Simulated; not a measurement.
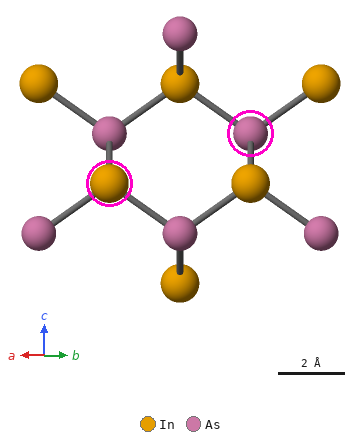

Perfect InAs. A ball-and-stick model of the atoms within 5.4 Å of one point, in a slice 4.2 Å thick across the line of sight, seen along [110].

Computed with DFT, PBEsol, PAW, plane waves. Settings: plane-wave cutoff 420 eV; k-point mesh 1 × 1 × 1; mesh shifted by (0.25, 0.25, 0.25); collinear spin. Fermi-Dirac smearing of 0.01 eV. The axes drawn are those of the host's conventional cell.

An indium atom is replaced by scandium and an arsenic atom is taken out (a vacancy), the two sites 5.0 Å apart at the ringed places, in charge state 0. The supercell has 64 sites, and the atoms are relaxed at the host's cell.

Question: Predict the relaxed surroundings of the defect.

Answer: In the host the In atom has 4 As at 2.64 Å; the Sc atom ends with 4 As at 2.62 Å. Around the empty As site the host had 4 In at 2.64 Å; after relaxation the nearest atoms are 4 In at 2.27 to 2.39 Å. Of the host's atoms, an indium atom moves furthest from its site, by 0.36 Å. The Sc atom itself moves about 0.06 Å from where it was put, the exact value depending on how a shift of the host is counted. The cell's net moment is 1.00 μB.

The relaxed defect, seen from the same direction:

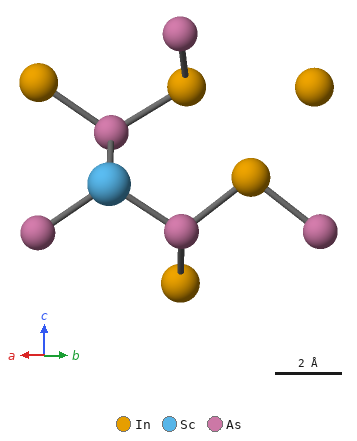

Timing: the PBEsol relaxation behind this (63 atoms in its input) needed 10 s on one NVIDIA GB200 GPU, with 8 threads of Arm Neoverse V2. The command was `dft run in.yaml --threads 8 --pin off --max-ram 118750MiB --runs-dir r --events-out ev --progress --plain --backend cuda --devices 0, --max-vram 170GiB`. The machine was shared with other jobs. The program was a development build.
